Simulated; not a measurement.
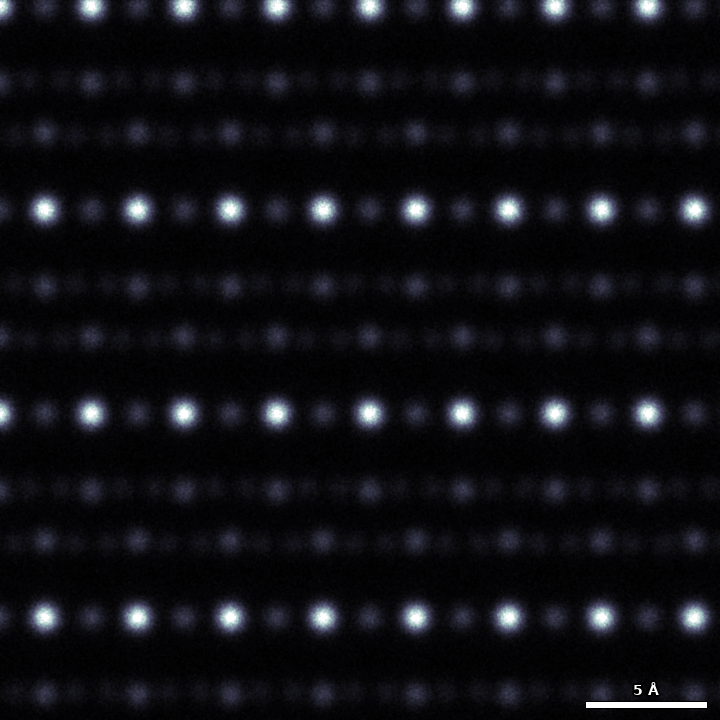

HAADF-like image of Al3GaN4 (Immm, No. 71). The image is simulated as a sum over atoms of Z^1.8, blurred by a 0.82 Å probe (no channelling). The probe carries 15 % of its weight in a tail 2.5 times as wide. Shot noise was added. Structure: the geometry relaxed with DFT PBE, scalar-relativistic, plane waves, PAW; the starting structure was generated, so it need not be a known form of this composition.

```cif
data_structure
_symmetry_space_group_name_H-M 'P 1'
_symmetry_Int_Tables_number 1
_cell_length_a 3.0317
_cell_length_b 3.8676
_cell_length_c 16.9973
_cell_angle_alpha 90.000
_cell_angle_beta 90.000
_cell_angle_gamma 90.000
_cell_volume 199.30
loop_
_atom_site_label
_atom_site_type_symbol
_atom_site_fract_x
_atom_site_fract_y
_atom_site_fract_z
_atom_site_occupancy
Al1 Al 0.00000 0.50000 0.00000 1
Al2 Al 0.00000 0.00000 0.81180 1
Al3 Al 0.50000 0.50000 0.68820 1
Ga1 Ga 0.50000 0.00000 0.00000 1
N1 N 0.00000 0.82437 0.68190 1
N2 N 0.00000 0.17563 0.68190 1
N3 N 0.50000 0.67563 0.81810 1
N4 N 0.50000 0.32437 0.81810 1
Al4 Al 0.50000 0.00000 0.50000 1
Al5 Al 0.50000 0.50000 0.31180 1
Al6 Al 0.00000 0.00000 0.18820 1
Ga2 Ga 0.00000 0.50000 0.50000 1
N5 N 0.50000 0.32437 0.18190 1
N6 N 0.50000 0.67563 0.18190 1
N7 N 0.00000 0.17563 0.31810 1
N8 N 0.00000 0.82437 0.31810 1
```

Along which zone axis is the crystal seen: [001], [010], [110] or [100]? (Directions equivalent by symmetry count as one.)

[100]. The projected cells are 2.46 × 2.46 Å, 104° for [001]; 3.03 × 8.63 Å, 100° for [010]; 2.39 × 8.50 Å, 90° for [110]; 3.87 × 8.72 Å, 103° for [100], and the image repeats as the [100] one does.

Run time: the PBE cell relaxation behind this (8 atoms in its input) took 20 min of wall time on one thread of Arm Neoverse V2, with a peak memory of 1.4 GiB. Launch command: `dft run input.yaml --threads 1 --pin off --max-ram 2560MiB --backend cpu --events-out ev --progress --plain --runs-dir out`. The host was shared, and the program was a development build.
